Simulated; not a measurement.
System: Te, space group Fd-3m (No. 227) (one of a set of cubic test structures, which need not be the stable phase).

Method: equation of state of a cubic crystal from periodic Kohn-Sham density functional theory without spin, third-order Birch-Murnaghan fit to the free energies; pressure corrected for the finite basis (development build). Level: r2SCAN.

- structure type: diamond
- atoms in cell: 2
- space group number: 227
- lattice centring: face-centred primitive
- k mesh: 8×8×8
- occupation method: Fermi–Dirac
- occupation width: 0.1 eV
- wave cutoff: 500 eV
- datasets: soft-1 PAW
- density tolerance: 1e−07 eV
- bands: 20
- density cutoff ratio: 4
- search for lower states: default

Predict the energy above the lowest point against volume. The volume takes the values 42.70, 44.09, 45.49, 46.88, 48.27 Å³/atom.

A third-order Birch–Murnaghan fit gives V0 = 45.65 Å³/atom, B0 = 28.4 GPa and B′ = 4.3. The energy above the lowest point is 18.9 meV/atom at volume 42.70 Å³/atom and 12.1 meV/atom at 48.27 Å³/atom; the lowest computed point is at volume 45.49 Å³/atom (0.0 meV/atom).

```tsv
volume (Å³/atom)	energy above the lowest point (meV/atom)
42.70	18.9
44.09	4.9
45.49	0.0
46.88	2.8
48.27	12.1
```

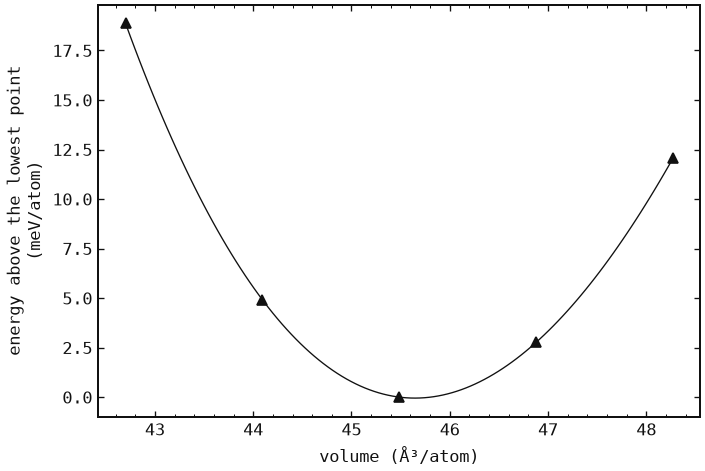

Keep in mind: cubic model structure, not the ambient form; modest k-mesh, values are not fully converged in k.
